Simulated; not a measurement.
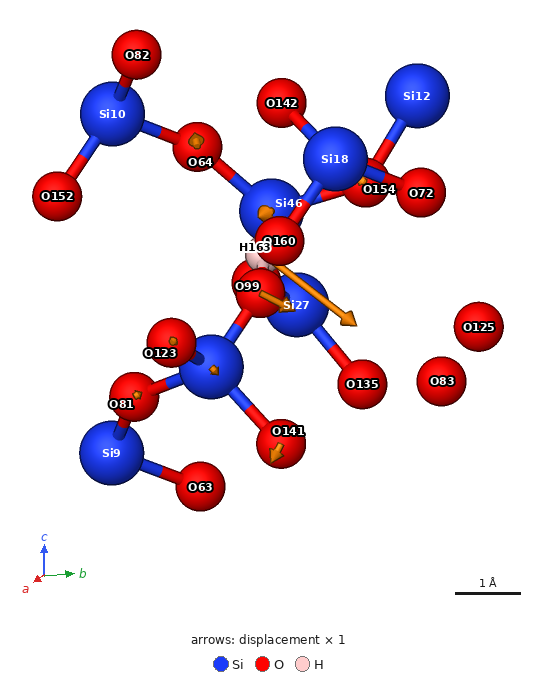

A relaxation of a defect cell of composition Si$_{54}$O$_{108}$H. The starting structure is drawn; orange arrows show the displacements, at their true length.

Style: ball-and-stick. Shown: the atoms within 4.2 Å of the atom that moves most (axes of the cell of the calculation (origin shifted)), slightly off an axis.

Computed with an electronic-structure code, DFT, PBEsol, PAW, plane waves. Settings: plane-wave cutoff 420 eV; k-point mesh 1 × 1 × 1; mesh shifted by (0.25, 0.25, 0.25); collinear spin; atoms relaxed in a fixed cell; force threshold 0.03 eV/Å; at most 80 steps.

### Describe the change and its energy.

After 29 geometry steps the energy has fallen by 8.810 eV per cell of the calculation. Largest force component: 8.8 eV/Å at the start, 0.0096 eV/Å at the end. The atom that moves furthest is the H atom (2.05 Å roughly along [3 3 −2]). By element the largest moves are H 2.05 Å, O 0.66 Å, Si 0.43 Å. The cell doesn't change. Some distances before and after: H–Si 1.177 → 2.749 Å, O–Si 1.451 → 1.674 Å, O–Si 1.527 → 1.655 Å, O–Si 1.563 → 1.680 Å. Near contacts open, among them: H–Si (1.18 → 2.75 Å). Among the angles between lasting bonds that change: Si–O–Si 155.8° → 123.1°, Si–O–H 136.5° → 119.4°, Si–O–Si 133.5° → 147.9°.

The PBEsol relaxation behind this (163 atoms in its input) took 2.5 min (wall time) on one NVIDIA GB300 GPU, with 8 threads of Arm Neoverse V2. Launch command: `dft run in.yaml --threads 8 --pin off --max-ram 118750MiB --runs-dir r --events-out ev --progress --plain --backend cuda --devices 0,`. The host was shared, and the program was a development build.
